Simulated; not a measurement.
The input:

```
crystal:
  lattice:
    - [0.0, 2.4613375091, 2.4613375091]
    - [2.5238554818, 0.0, 2.4613375091]
    - [2.5238554818, 2.4613375091, 0.0]
  atoms:
    - { symbol: Mg, position: [0.0, 0.0, 0.0] }
    - { symbol: F, position: [0.25, 0.25, 0.25] }
    - { symbol: F, position: [0.75, 0.75, 0.75] }
kpoints:
  mp_grid: { grid: [10, 10, 10] }
  band_path:
    path:
      - [0.0, 0.0, 0.0]
      - [0.5, 0.0, 0.5]
      - [0.625, 0.25, 0.625]
      - [0.375, 0.375, 0.75]
      - [0.5, 0.5, 0.5]
      - [0.5, 0.25, 0.75]
    npoints: 1
hamiltonian:
  xc: r2scan
scf:
  occupations: { method: fixed }
  n_extra_bands: 4
output:
  forces: true
  stress: true
  eigenvalues: true
  write_density: true
  write_potential: true
  elf: true
  volumetric_format: npy
```

Launched with:
```bash
dft run input.yaml --threads 4 --pin off --max-ram 3686MiB --backend cpu --events-out ev --progress --plain --runs-dir out
```

What does the calculation give for the electronic structure?

There is a gap; over the k points computed it is 7.09 eV (indirect; the smallest direct gap is 7.72 eV). The upper group of valence states starts about 4.6 eV under the valence-band top, with a gap beneath it; it holds about 12 electrons a cell.

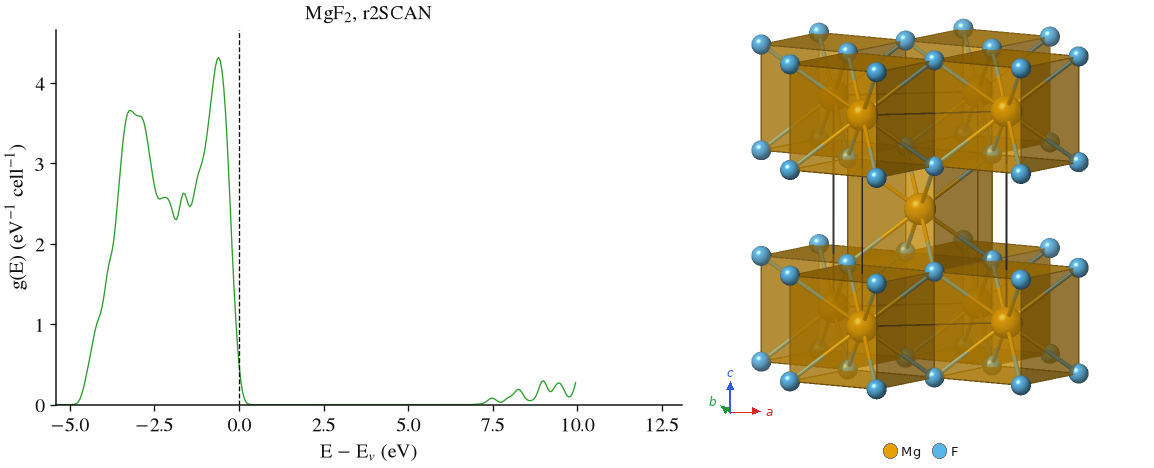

Density of states, beside the structure. Energies are counted from the top of the valence band. The curve is built from the levels of the k mesh with Gaussians 0.3 eV wide, which also blur the band edges.

Cost: the r2SCAN single point behind this (3 atoms in its input) took 2.2 s of wall time on 4 threads of Arm Neoverse V1. The host was shared, so the time is rough. The program was a development build.
